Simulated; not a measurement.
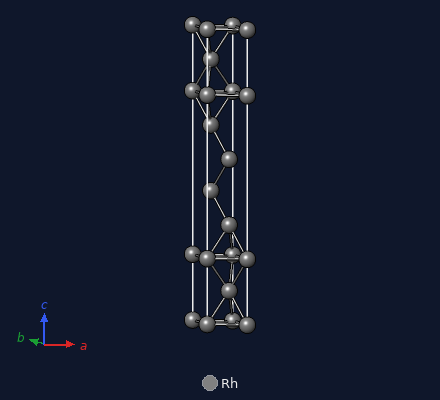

The structure; the drawing may span several cells.

Given this structure, the geometry relaxed with DFT r2SCAN, scalar-relativistic, plane waves, PAW; the starting structure was generated, so it need not be a known form of this composition, written in its standard cell:

```cif
data_structure
_symmetry_space_group_name_H-M 'R-3m:H'
_symmetry_Int_Tables_number 166
_cell_length_a 2.6900
_cell_length_b 2.6900
_cell_length_c 19.7467
_cell_angle_alpha 90.000
_cell_angle_beta 90.000
_cell_angle_gamma 120.000
_cell_volume 123.75
loop_
_atom_site_label
_atom_site_type_symbol
_atom_site_symmetry_multiplicity
_atom_site_Wyckoff_symbol
_atom_site_fract_x
_atom_site_fract_y
_atom_site_fract_z
_atom_site_occupancy
Rh1 Rh 3 a 0.00000 0.00000 0.00000 1
Rh2 Rh 6 c 0.00000 0.00000 0.22286 1
```

Q: Predict the [210] zone-axis pattern (200 kV, kinematic, B = 0.5 Å²).

A: The spots form a rectangular net whose two shortest vectors correspond to d = 2.19 Å and 1.35 Å, 90.0° apart. They are 0 0 9 and 1 -2 0. The pattern has symmetry 2mm. The lattice centring (R) removes all reflections that break −h + k + l = 3n; reflections such as 0 0 3, 0 0 6, 0 0 12 are allowed but too weak to see at this display level.

Strongest reflections with d > 0.80 Å, one of each family (|F|² from tabulated Gaussian fits of the electron scattering factors, times a small damping for the curvature of the Ewald sphere):

```csv
hkl,d (Å),I (strongest = 100)
0 0 9,2.194,100
1 -2 0,1.345,36
1 -2 9,1.147,23
0 0 18,1.097,20
1 -2 18,0.850,9
```

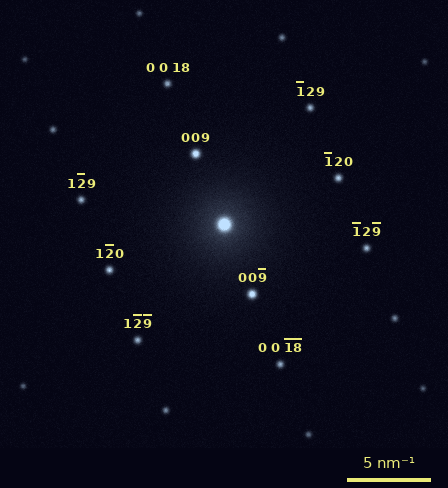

Calculated pattern, seen from the source side with [210] pointing towards the source.

Run time: the r2SCAN cell relaxation behind this (3 atoms in its input) took 70 s of wall time on 4 threads (processor not recorded). The program was a development build.
